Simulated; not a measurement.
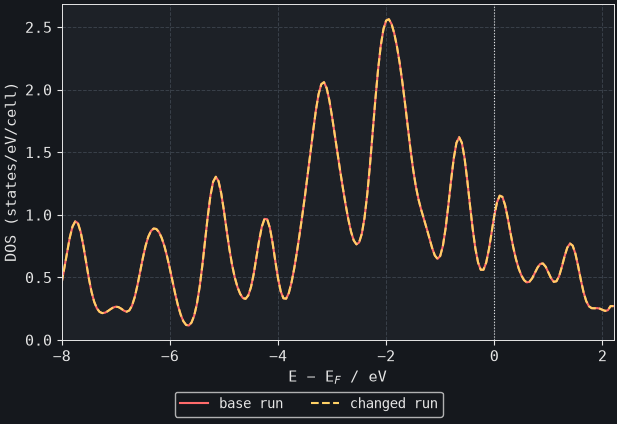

Densities of states of two runs on ScB₂, space group P6/mmm (No. 191), 3 atoms in the cell, each from its own Fermi level, built from the levels of each run's k mesh with Gaussians 0.4 eV wide, which blur the band edges.

Base run: DFT with PBE, PAW plane waves, no spin polarisation, 7×7×5 k mesh, 420 eV cutoff, Fermi-Dirac smearing of 0.1 eV.

The second run changes scf.algorithm from the default to direct_min, scf.eigensolver.kind from the default to davidson and basis.precision from the default to f64.

What do the changes do to the electronic structure?

Almost nothing at this scale: the two curves lie nearly on top of each other. Both runs have no gap on their mesh. The free energy is unchanged within 0.1 meV an atom.

On the base run: The structure was built from a prototype or by substitution, so it need not be a known phase.

Run times: of two timed runs behind this (inputs of 3 atoms), the shorter took 1.6 s of wall time and the longer 2.4 s, on one thread (processor not recorded). The program was a development build.
